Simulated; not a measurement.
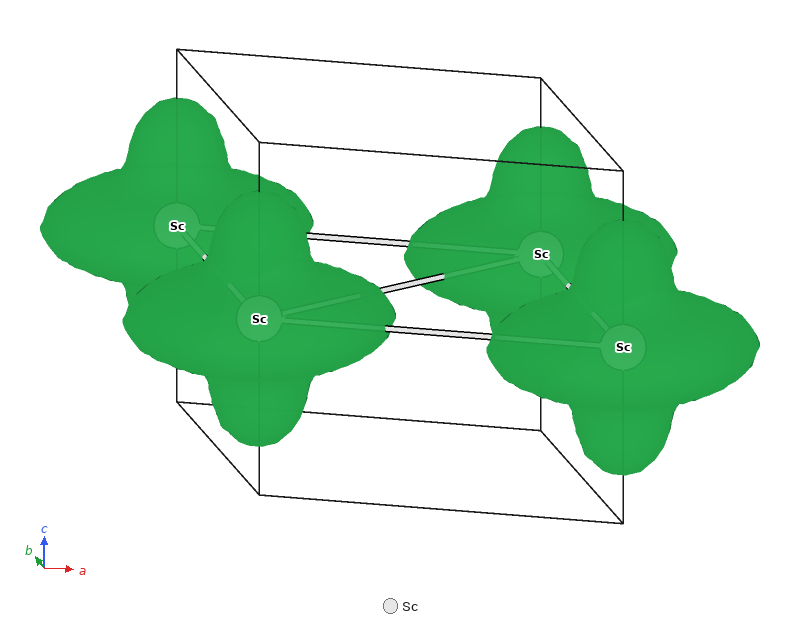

*Sc. Isosurface of the magnetisation density (up minus down) at +0.05 e/Å³ (green), seen slightly off an axis. Sticks mark near contacts.*

Space group P6/mmm; a structure generated by program, which may or may not match a known phase; spin-polarised.

Level of theory: DFT PBE, scalar-relativistic, plane waves, PAW.

The density is the valence pseudo-density of a PAW calculation; it isn't the true density close to the nuclei.

> Which atoms carry the moments, and with what signs?

The largest spin moments sit on Sc: +0.5 μB in one cell of 1 atoms: parallel main moments, as they must be, since the calculation's own cell holds one magnetic site. The cell of the calculation (1 atoms) carries 0.8 μB of net spin moment.

Time and hardware: the PBE single point behind this took 65 s on one thread of Arm Neoverse N1, with a peak memory of 0.59 GiB. The host was shared, and the program was a development build.
